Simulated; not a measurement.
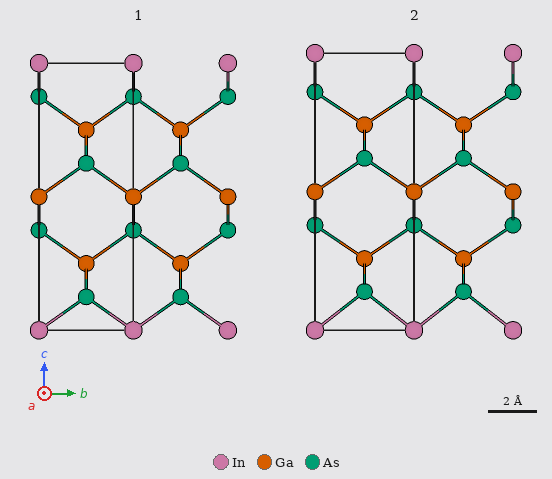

Two geometries of a crystal of InGa₃As₄ (a generated structure, set up in P-4m2) (coarse preliminary run), drawn at one scale. One is the start of a relaxation, the other its converged end. Style: ball-and-stick. Shown: the cell of the calculation, repeated 1 × 2 × 1 with one cell outlined, along the a axis.

Method: DFT PBE, scalar-relativistic, plane waves, PAW. Set-up: plane-wave cutoff 420 eV; k-point mesh 4 × 4 × 2; occupations gaussian; smearing width 0.1 eV; no spin polarisation; cell and atoms relaxed; force threshold 0.04 eV/Å; at most 70 steps.

Question: Which of the two is the end point?

Answer: Structure 2 is the relaxed one. The largest moves relative to the cell, 0.17 Å, are those of As atoms. By element the largest moves are As 0.17 Å, Ga 0.10 Å. In stays in place. Cell: a = b 3.967 → 4.159 Å (+4.8 %), c 11.222 → 11.642 Å (+3.7 %). Volume +14.0 %. Among the contacts that change: As–In 2.430 → 2.640 Å, As–Ga 2.430 → 2.510 Å. Among the angles between lasting bonds that change: As–In–As 109.5° → 103.9°, In–As–In 109.5° → 103.9°, As–Ga–As 109.5° → 112.7°. The space group stays P-4m2 (No. 115). After 2 accepted moves (3 points after the start) the energy has fallen by 132 meV per atom. The largest force component goes from 2.1 to 0.033 eV/Å. The pressure goes from 10.97 to 0.17 GPa. The SCF was repeated once at an unchanged geometry on a basis and grid sized afresh for the cell, which shifted the energy by 0.8 meV per atom at most.

Limits of the set-up: the k-point mesh may be coarse for a cell with partly filled bands.

Run time: the PBE cell relaxation behind this (8 atoms in its input) took 57 s on one thread of Intel Xeon at 2.7 GHz, with a peak memory of 0.52 GiB. Command: `dft run input.yaml --threads 1 --pin off --max-ram 2560MiB --backend cpu --events-out ev --progress --plain --runs-dir out`. The host was shared with other jobs. The program was a development build.
